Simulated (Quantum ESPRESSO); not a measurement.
## Run report: Ti$_{2}$AlC, projected density-of-states run (part 1 of 4)

- system: Ti$_{2}$AlC (P6₃/mmc, 8 atoms in the cell)
- method: Kohn-Sham DFT of a periodic cell, PBE, SSSP 1.3 efficiency PBE, no spin polarisation (Quantum ESPRESSO 7.5)

The structure was built on a prototype by a generator; it need not be a known phase.

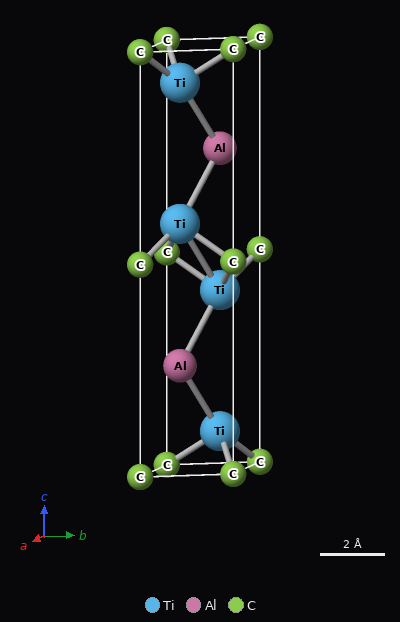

The structure as given in the input (ball-and-stick view of the cell of the calculation, seen slightly off an axis).

Key numbers:

| quantity | value |
| --- | --- |
| outcome | converged |
| space group (tolerance 0.01 Å) | P6₃/mmc (194) |
| electrons treated | 62 |
| free energy | −8072.4347 eV |
| Fermi energy of the self-consistent step | 11.793 eV |
| gap on the k-point mesh | none (metallic) |
| pressure | 4.26 GPa |
| largest force (length of the vector) | 0.079 eV/Å |
| hardware | 4 threads of AMD EPYC 7571, 64 GiB of memory available, shared host |
| wall time | 24 min (CPU time 1.5 h) |
| peak memory | 1.2 GiB |

Notes:

Notes on the run: eigenvalues not converged; negative rho.

The input:
```
&CONTROL
  calculation = 'scf'
  prefix = 'pwscf'
  outdir = './tmp'
  pseudo_dir = './pseudo'
  tprnfor = .true.
  tstress = .true.
  disk_io = 'low'
/
&SYSTEM
  ibrav = 0
  celldm(1) = 8
  nat = 8
  ntyp = 3
  ecutwfc = 55
  ecutrho = 440
  nbnd = 42
  occupations = 'smearing'
  smearing = 'mv'
  degauss = 0.00734986
/
&ELECTRONS
  conv_thr = 1.6d-09
  electron_maxstep = 120
  mixing_beta = 0.5
/
ATOMIC_SPECIES
Ti    47.8670 ti_pbe_v1.4.uspp.F.UPF
Al    26.9815 Al.pbe-n-kjpaw_psl.1.0.0.UPF
C     12.0110 C.pbe-n-kjpaw_psl.1.0.0.UPF
CELL_PARAMETERS alat
  0.7180959273578   0.0000000000000   0.0000000000000
 -0.3590479636789   0.6218893154449   0.0000000000000
  0.0000000000000   0.0000000000000   3.2101722542080
ATOMIC_POSITIONS crystal
Ti     0.3333333333    0.6666666667    0.0840000000
Ti     0.6666666667    0.3333333333    0.9160000000
Ti     0.6666666667    0.3333333333    0.5840000000
Ti     0.3333333333    0.6666666667    0.4160000000
Al     0.3333333333    0.6666666667    0.7500000000
Al     0.6666666667    0.3333333333    0.2500000000
C      0.0000000000    0.0000000000    0.0000000000
C      0.0000000000    0.0000000000    0.5000000000
K_POINTS automatic
16 16 4 0 0 0
```

File nscf.in:
```
&CONTROL
  calculation = 'nscf'
  prefix = 'pwscf'
  outdir = './tmp'
  pseudo_dir = './pseudo'
  disk_io = 'low'
/
&SYSTEM
  ibrav = 0
  celldm(1) = 8
  nat = 8
  ntyp = 3
  ecutwfc = 55
  ecutrho = 440
  nbnd = 42
  occupations = 'tetrahedra_opt'
/
&ELECTRONS
  conv_thr = 1d-08
  electron_maxstep = 120
  mixing_beta = 0.5
  startingwfc = 'random'
/
ATOMIC_SPECIES
Ti    47.8670 ti_pbe_v1.4.uspp.F.UPF
Al    26.9815 Al.pbe-n-kjpaw_psl.1.0.0.UPF
C     12.0110 C.pbe-n-kjpaw_psl.1.0.0.UPF
CELL_PARAMETERS alat
  0.7180959273578   0.0000000000000   0.0000000000000
 -0.3590479636789   0.6218893154449   0.0000000000000
  0.0000000000000   0.0000000000000   3.2101722542080
ATOMIC_POSITIONS crystal
Ti     0.3333333333    0.6666666667    0.0840000000
Ti     0.6666666667    0.3333333333    0.9160000000
Ti     0.6666666667    0.3333333333    0.5840000000
Ti     0.3333333333    0.6666666667    0.4160000000
Al     0.3333333333    0.6666666667    0.7500000000
Al     0.6666666667    0.3333333333    0.2500000000
C      0.0000000000    0.0000000000    0.0000000000
C      0.0000000000    0.0000000000    0.5000000000
K_POINTS automatic
24 24 6 0 0 0
```

File projwfc.in:
```
&PROJWFC
  prefix = 'pwscf'
  outdir = './tmp'
  filpdos = 'p'
  Emin = -3
  Emax = 22
  DeltaE = 0.05
/
```

Run as:
```bash
OMP_NUM_THREADS=1 mpirun -n 4 pw.x -nk 4 -in pw.in > pw.out
OMP_NUM_THREADS=1 mpirun -n 4 pw.x -nk 4 -in nscf.in > nscf.out
OMP_NUM_THREADS=1 mpirun -n 1 projwfc.x -in projwfc.in > projwfc.out
```

Output:
```
This program is part of the open-source Quantum ESPRESSO suite
     for quantum simulation of materials; please cite
         "P. Giannozzi et al., J. Phys.:Condens. Matter 21 395502 (2009);
         "P. Giannozzi et al., J. Phys.:Condens. Matter 29 465901 (2017);
         "P. Giannozzi et al., J. Chem. Phys. 152 154105 (2020);
          URL
     in publications or presentations arising from this work. More details at

     file Al.pbe-n-kjpaw_psl.1.0.0.UPF: wavefunction(s)  3S 3P renormalized
     file C.pbe-n-kjpaw_psl.1.0.0.UPF: wavefunction(s)  2S 2P renormalized
     Message from routine setup:
     using ibrav=0 with symmetry is DISCOURAGED, use correct ibrav instead

     K-points division:     npool     =       4
     Subspace diagonalization in iterative solution of the eigenvalue problem:
     a serial algorithm will be used

     G-vector sticks info
     --------------------
     sticks:   dense  smooth     PW     G-vecs:    dense   smooth      PW
     Sum        1003     499    151               114345    40507    6637

     Using Slab Decomposition

     bravais-lattice index     =            0
     lattice parameter (alat)  =       8.0000  a.u.
     unit-cell volume          =     733.9963 (a.u.)^3
     number of atoms/cell      =            8
     number of atomic types    =            3
     number of electrons       =        62.00
     number of Kohn-Sham states=           42
     kinetic-energy cutoff     =      55.0000  Ry
     charge density cutoff     =     440.0000  Ry
     scf convergence threshold =      1.6E-09
     mixing beta               =       0.5000
     number of iterations used =            8  plain     mixing
     Exchange-correlation= SLA  PW   PBX  PBC
                           (   1   4   3   4   0   0   0)

     celldm(1)=   8.000000  celldm(2)=   0.000000  celldm(3)=   0.000000
     celldm(4)=   0.000000  celldm(5)=   0.000000  celldm(6)=   0.000000

     crystal axes: (cart. coord. in units of alat)
               a(1) = (   0.718096   0.000000   0.000000 )
               a(2) = (  -0.359048   0.621889   0.000000 )
               a(3) = (   0.000000   0.000000   3.210172 )

     reciprocal axes: (cart. coord. in units 2 pi/alat)
               b(1) = (  1.392572  0.804002 -0.000000 )
               b(2) = (  0.000000  1.608003  0.000000 )
               b(3) = (  0.000000 -0.000000  0.311510 )

     PseudoPot. # 1 for Ti read from file:
     ti_pbe_v1.4.uspp.F.UPF
     Pseudo is Ultrasoft + core correction, Zval = 12.0
     Generated by new atomic code, or converted to UPF format
     Using radial grid of  851 points,  6 beta functions with:
                l(1) =   0
                l(2) =   0
                l(3) =   1
                l(4) =   1
                l(5) =   2
                l(6) =   2
     Q(r) pseudized with  6 coefficients,  rinner =    1.000   1.000   1.000
                                                       1.000   1.000

     PseudoPot. # 2 for Al read from file:
     Al.pbe-n-kjpaw_psl.1.0.0.UPF
     Pseudo is Projector augmented-wave + core cor, Zval =  3.0
     Generated using "atomic" code by A. Dal Corso  v.5.1
     Shape of augmentation charge: PSQ
     Using radial grid of 1135 points,  6 beta functions with:
                l(1) =   0
                l(2) =   0
                l(3) =   1
                l(4) =   1
                l(5) =   2
                l(6) =   2
     Q(r) pseudized with 0 coefficients

     PseudoPot. # 3 for C  read from file:
     C.pbe-n-kjpaw_psl.1.0.0.UPF
     Pseudo is Projector augmented-wave + core cor, Zval =  4.0
     Generated using "atomic" code by A. Dal Corso  v.5.1
     Shape of augmentation charge: PSQ
     Using radial grid of 1073 points,  4 beta functions with:
                l(1) =   0
                l(2) =   0
                l(3) =   1
                l(4) =   1
     Q(r) pseudized with 0 coefficients

     atomic species   valence    mass     pseudopotential
     Ti               12.00    47.86700     Ti( 1.00)
     Al                3.00    26.98150     Al( 1.00)
     C                 4.00    12.01100     C ( 1.00)

     24 Sym. Ops., with inversion, found (12 have fractional translation)

   Cartesian axes

     site n.     atom                  positions (alat units)
         1        Ti     tau(   1) = (  -0.0000000   0.4145929   0.2696545  )
         2        Ti     tau(   2) = (   0.3590480   0.2072964   2.9405178  )
         3        Ti     tau(   3) = (   0.3590480   0.2072964   1.8747406  )
         4        Ti     tau(   4) = (  -0.0000000   0.4145929   1.3354317  )
         5        Al     tau(   5) = (  -0.0000000   0.4145929   2.4076292  )
         6        Al     tau(   6) = (   0.3590480   0.2072964   0.8025431  )
         7        C      tau(   7) = (   0.0000000   0.0000000   0.0000000  )
         8        C      tau(   8) = (   0.0000000   0.0000000   1.6050861  )

     number of k points=    90  Marzari-Vanderbilt smearing, width (Ry)=  0.0073
                       cart. coord. in units 2pi/alat
        k(    1) = (   0.0000000   0.0000000   0.0000000), wk =   0.0019531
        k(    2) = (   0.0000000   0.0000000   0.0778774), wk =   0.0039062
        k(    3) = (   0.0000000   0.0000000  -0.1557549), wk =   0.0019531
        k(    4) = (   0.0000000   0.1005002   0.0000000), wk =   0.0117188
        k(    5) = (   0.0000000   0.1005002   0.0778774), wk =   0.0234375
        k(    6) = (   0.0000000   0.1005002  -0.1557549), wk =   0.0117188
        k(    7) = (   0.0000000   0.2010004   0.0000000), wk =   0.0117188
        k(    8) = (   0.0000000   0.2010004   0.0778774), wk =   0.0234375
        k(    9) = (   0.0000000   0.2010004  -0.1557549), wk =   0.0117188
        k(   10) = (   0.0000000   0.3015006   0.0000000), wk =   0.0117188
        k(   11) = (   0.0000000   0.3015006   0.0778774), wk =   0.0234375
        k(   12) = (   0.0000000   0.3015006  -0.1557549), wk =   0.0117188
        k(   13) = (   0.0000000   0.4020008   0.0000000), wk =   0.0117188
        k(   14) = (   0.0000000   0.4020008   0.0778774), wk =   0.0234375
        k(   15) = (   0.0000000   0.4020008  -0.1557549), wk =   0.0117188
        k(   16) = (   0.0000000   0.5025010   0.0000000), wk =   0.0117188
        k(   17) = (   0.0000000   0.5025010   0.0778774), wk =   0.0234375
        k(   18) = (   0.0000000   0.5025010  -0.1557549), wk =   0.0117188
        k(   19) = (   0.0000000   0.6030012   0.0000000), wk =   0.0117188
        k(   20) = (   0.0000000   0.6030012   0.0778774), wk =   0.0234375
        k(   21) = (   0.0000000   0.6030012  -0.1557549), wk =   0.0117188
        k(   22) = (   0.0000000   0.7035014   0.0000000), wk =   0.0117188
        k(   23) = (   0.0000000   0.7035014   0.0778774), wk =   0.0234375
        k(   24) = (   0.0000000   0.7035014  -0.1557549), wk =   0.0117188
        k(   25) = (   0.0000000  -0.8040016   0.0000000), wk =   0.0058594
        k(   26) = (   0.0000000  -0.8040016   0.0778774), wk =   0.0117188
        k(   27) = (   0.0000000  -0.8040016  -0.1557549), wk =   0.0058594
        k(   28) = (   0.0870357   0.1507503   0.0000000), wk =   0.0117188
        k(   29) = (   0.0870357   0.1507503   0.0778774), wk =   0.0234375
        k(   30) = (   0.0870357   0.1507503  -0.1557549), wk =   0.0117188
        k(   31) = (   0.0870357   0.2512505   0.0000000), wk =   0.0234375
        k(   32) = (   0.0870357   0.2512505   0.0778774), wk =   0.0468750
        k(   33) = (   0.0870357   0.2512505  -0.1557549), wk =   0.0234375
        k(   34) = (   0.0870357   0.3517507   0.0000000), wk =   0.0234375
        k(   35) = (   0.0870357   0.3517507   0.0778774), wk =   0.0468750
        k(   36) = (   0.0870357   0.3517507  -0.1557549), wk =   0.0234375
        k(   37) = (   0.0870357   0.4522509   0.0000000), wk =   0.0234375
        k(   38) = (   0.0870357   0.4522509   0.0778774), wk =   0.0468750
        k(   39) = (   0.0870357   0.4522509  -0.1557549), wk =   0.0234375
        k(   40) = (   0.0870357   0.5527511   0.0000000), wk =   0.0234375
        k(   41) = (   0.0870357   0.5527511   0.0778774), wk =   0.0468750
        k(   42) = (   0.0870357   0.5527511  -0.1557549), wk =   0.0234375
        k(   43) = (   0.0870357   0.6532513   0.0000000), wk =   0.0234375
        k(   44) = (   0.0870357   0.6532513   0.0778774), wk =   0.0468750
        k(   45) = (   0.0870357   0.6532513  -0.1557549), wk =   0.0234375
        k(   46) = (   0.0870357   0.7537515   0.0000000), wk =   0.0234375
        k(   47) = (   0.0870357   0.7537515   0.0778774), wk =   0.0468750
        k(   48) = (   0.0870357   0.7537515  -0.1557549), wk =   0.0234375
        k(   49) = (   0.1740715   0.3015006   0.0000000), wk =   0.0117188
        k(   50) = (   0.1740715   0.3015006   0.0778774), wk =   0.0234375
        k(   51) = (   0.1740715   0.3015006  -0.1557549), wk =   0.0117188
        k(   52) = (   0.1740715   0.4020008   0.0000000), wk =   0.0234375
        k(   53) = (   0.1740715   0.4020008   0.0778774), wk =   0.0468750
        k(   54) = (   0.1740715   0.4020008  -0.1557549), wk =   0.0234375
        k(   55) = (   0.1740715   0.5025010   0.0000000), wk =   0.0234375
        k(   56) = (   0.1740715   0.5025010   0.0778774), wk =   0.0468750
        k(   57) = (   0.1740715   0.5025010  -0.1557549), wk =   0.0234375
        k(   58) = (   0.1740715   0.6030012   0.0000000), wk =   0.0234375
        k(   59) = (   0.1740715   0.6030012   0.0778774), wk =   0.0468750
        k(   60) = (   0.1740715   0.6030012  -0.1557549), wk =   0.0234375
        k(   61) = (   0.1740715   0.7035014   0.0000000), wk =   0.0234375
        k(   62) = (   0.1740715   0.7035014   0.0778774), wk =   0.0468750
        k(   63) = (   0.1740715   0.7035014  -0.1557549), wk =   0.0234375
        k(   64) = (   0.1740715   0.8040016   0.0000000), wk =   0.0117188
        k(   65) = (   0.1740715   0.8040016   0.0778774), wk =   0.0234375
        k(   66) = (   0.1740715   0.8040016  -0.1557549), wk =   0.0117188
        k(   67) = (   0.2611072   0.4522509   0.0000000), wk =   0.0117188
        k(   68) = (   0.2611072   0.4522509   0.0778774), wk =   0.0234375
        k(   69) = (   0.2611072   0.4522509  -0.1557549), wk =   0.0117188
        k(   70) = (   0.2611072   0.5527511   0.0000000), wk =   0.0234375
        k(   71) = (   0.2611072   0.5527511   0.0778774), wk =   0.0468750
        k(   72) = (   0.2611072   0.5527511  -0.1557549), wk =   0.0234375
        k(   73) = (   0.2611072   0.6532513   0.0000000), wk =   0.0234375
        k(   74) = (   0.2611072   0.6532513   0.0778774), wk =   0.0468750
        k(   75) = (   0.2611072   0.6532513  -0.1557549), wk =   0.0234375
        k(   76) = (   0.2611072   0.7537515   0.0000000), wk =   0.0234375
        k(   77) = (   0.2611072   0.7537515   0.0778774), wk =   0.0468750
        k(   78) = (   0.2611072   0.7537515  -0.1557549), wk =   0.0234375
        k(   79) = (   0.3481429   0.6030012   0.0000000), wk =   0.0117188
        k(   80) = (   0.3481429   0.6030012   0.0778774), wk =   0.0234375
        k(   81) = (   0.3481429   0.6030012  -0.1557549), wk =   0.0117188
        k(   82) = (   0.3481429   0.7035014   0.0000000), wk =   0.0234375
        k(   83) = (   0.3481429   0.7035014   0.0778774), wk =   0.0468750
        k(   84) = (   0.3481429   0.7035014  -0.1557549), wk =   0.0234375
        k(   85) = (   0.3481429   0.8040016   0.0000000), wk =   0.0117188
        k(   86) = (   0.3481429   0.8040016   0.0778774), wk =   0.0234375
        k(   87) = (   0.3481429   0.8040016  -0.1557549), wk =   0.0117188
        k(   88) = (   0.4351786   0.7537515   0.0000000), wk =   0.0117188
        k(   89) = (   0.4351786   0.7537515   0.0778774), wk =   0.0234375
        k(   90) = (   0.4351786   0.7537515  -0.1557549), wk =   0.0117188

     Dense  grid:   114345 G-vectors     FFT dimensions: (  40,  40, 180)

     Smooth grid:    40507 G-vectors     FFT dimensions: (  27,  27, 128)

     Check: negative core charge=   -0.000003

     Initial potential from superposition of free atoms

     starting charge      57.9952, renormalised to      62.0000

     negative rho (up, down):  5.348E-03 0.000E+00
     Starting wfcs are   56 randomized atomic wfcs
     Checking if some PAW data can be deallocated...

     Self-consistent Calculation

     iteration #  1     ecut=    55.00 Ry     beta= 0.50
     Davidson diagonalization with overlap
     ethr =  1.00E-02,  avg # of iterations =  3.3

     negative rho (up, down):  6.564E-03 0.000E+00

     total energy              =    -591.99009687 Ry
     estimated scf accuracy    <       3.27154163 Ry

     iteration #  2     ecut=    55.00 Ry     beta= 0.50
     Davidson diagonalization with overlap
     ethr =  5.28E-03,  avg # of iterations =  3.9

     negative rho (up, down):  4.398E-03 0.000E+00

     total energy              =    -592.86238432 Ry
     estimated scf accuracy    <       2.60905290 Ry

     iteration #  3     ecut=    55.00 Ry     beta= 0.50
     Davidson diagonalization with overlap
     ethr =  4.21E-03,  avg # of iterations =  3.4

     negative rho (up, down):  3.982E-03 0.000E+00

     total energy              =    -593.27194748 Ry
     estimated scf accuracy    <       0.05200577 Ry

     iteration #  4     ecut=    55.00 Ry     beta= 0.50
     Davidson diagonalization with overlap
     ethr =  8.39E-05,  avg # of iterations =  5.5

     negative rho (up, down):  3.800E-03 0.000E+00

     total energy              =    -593.30941675 Ry
     estimated scf accuracy    <       0.06924343 Ry
```
